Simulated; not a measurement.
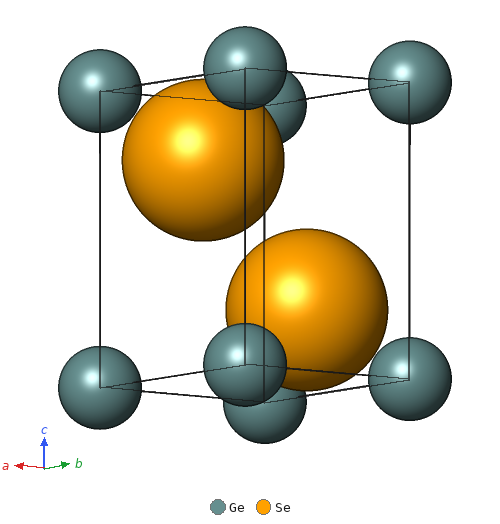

The crystal in a space-filling representation, seen from a general direction. The box is the unit cell; atoms on or close to its faces, edges and corners are drawn wherever they repeat.

GeSe2, a = 3.60 Å, b = 3.65 Å, c = 6.15 Å, α = 90.00°, β = 90.00°, γ = 121.48°.

All computed values are from DFT, PBE, plane waves, PAW. Settings: a basis cut at 420 eV, a 12×12×4 grid in reciprocal space, Fermi-Dirac smearing of 0.02 eV, no spin polarisation.

Question: Does it come out as a metal, or with a gap?

Answer: No gap: in this calculation bands cross the Fermi level.

Question: What is the computed pressure?

Answer: The computed pressure is 3.0 GPa (compressed: it would expand). The stress isn't hydrostatic: its largest component is 3.5 GPa in size.

The starting point was a structure type filled with these elements by a generator (whether the compound takes this form wasn't checked). The cell was then strained or its atoms displaced on purpose. The program was used for an electronic-structure calculation on it.

Timing: the PBE single point behind this (3 atoms in its input) took 17 s of wall time on 4 threads (processor not recorded). Launch command: `dft run input.yaml --threads 4 --pin off --max-ram 3686MiB --backend cpu --events-out ev --progress --plain --runs-dir out`. The program was a development build.
